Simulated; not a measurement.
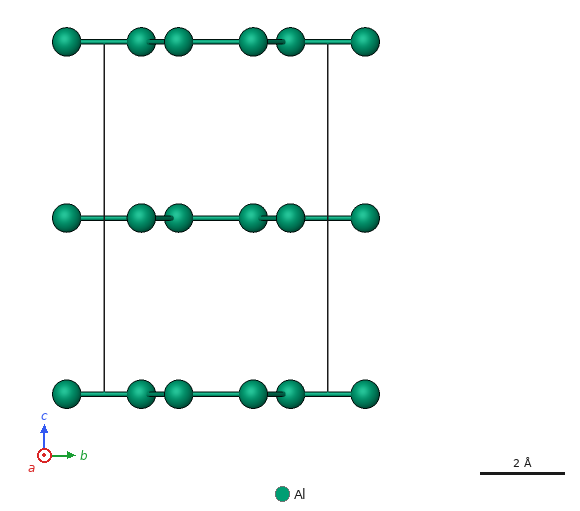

This is the input geometry for a relaxation of solid Al (built on the C_69 type) (coarse preliminary run). The picture is a ball-and-stick view of the conventional cell (4 times the calculation's cell), seen along the a axis. Lengths and directions refer to the drawn axes.

Case: C type (Fmmm, No. 69).

Method: DFT PBE, scalar-relativistic, plane waves, PAW.

Input file:
```yaml
crystal:
  lattice:
    - [0.0, 2.6916714458, 4.2368199344]
    - [1.5540068338, 0.0, 4.2368199344]
    - [1.5540068338, 2.6916714458, 0.0]
  atoms:
    - { symbol: Al, position: [0.16667, 0.83333, 0.16667] }
    - { symbol: Al, position: [0.83333, 0.16667, 0.83333] }
basis:
  ecutwfc: 420
kpoints:
  mp_grid: { grid: [6, 6, 6] }
hamiltonian:
  xc: pbe
scf:
  occupations: { method: gaussian, width: 0.1 }
  lower_state_search: "off"
output:
  forces: true
  stress: true
  eigenvalues: true
relax:
  adjacent_minimum: "off"
  f_tol: 0.04
  max_steps: 70
  cell: { stress_tol: 0.4 }
```

What does the optimiser find from here?

After 25 accepted moves (30 points after the start) the energy has fallen by 6952 meV per atom. Largest force component: 0.032 eV/Å at the start, 0.02 eV/Å at the end. The pressure goes from 124.25 to 0.18 GPa. The line search rejected the trial steps at points 15, 21, 27 of the run, counted from 0. At 2 points the geometry stayed and the basis and grid were re-selected for the new cell (energy shift of 141 meV per atom at most each time). The largest moves relative to the cell, 0.18 Å, are those of Al1 and Al2. Al1 goes along −b. Cell: a 3.108 → 4.100 Å (+31.9 %), b 5.383 → 8.944 Å (+66.1 %), c 8.474 → 4.101 Å (−51.6 %). Volume +6.1 %. Near-neighbour distances that change, for instance: Al1–Al1 4.513 → 2.900 Å, Al1–Al2 4.331 → 2.760 Å, Al1–Al2 (another image) 1.794 → 2.760 Å, Al1–Al2 (another image) 1.794 → 2.624 Å. New near contacts form: Al1–Al1 (4.51 → 2.90 Å), Al1–Al2 (4.33 → 2.76 Å), Al2–Al2 (4.51 → 2.90 Å). Bond angles that change, for instance: Al2–Al1–Al2 120.0° → 95.9°, Al2–Al1–Al2 120.0° → 132.0°. The space group (tolerance 0.01 Å) goes from Fmmm (No. 69) to I4/mmm (No. 139).

Final geometry:

```
Al
1.0
     0.00000    4.47180    2.05058
     2.05019    0.00000    2.05058
     2.05019    4.47180    0.00000
Al
2
Cartesian
  2.0502 1.3119 2.0506
  2.0502 7.6317 2.0506
```

The end point in the same view:

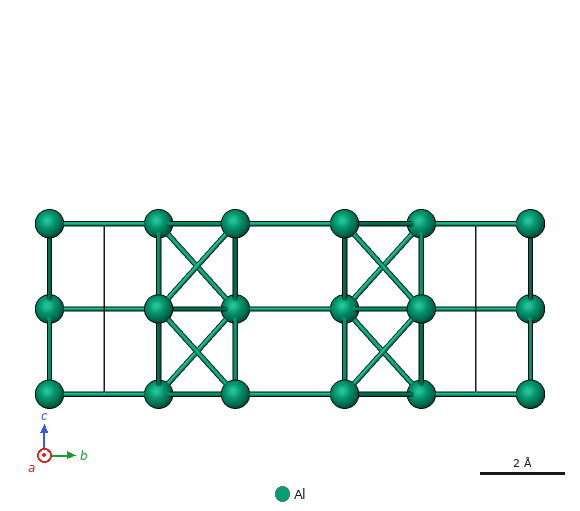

Cost: the PBE cell relaxation behind this (2 atoms in its input) took 39 s of wall time on one thread (processor not recorded). The program was a development build.
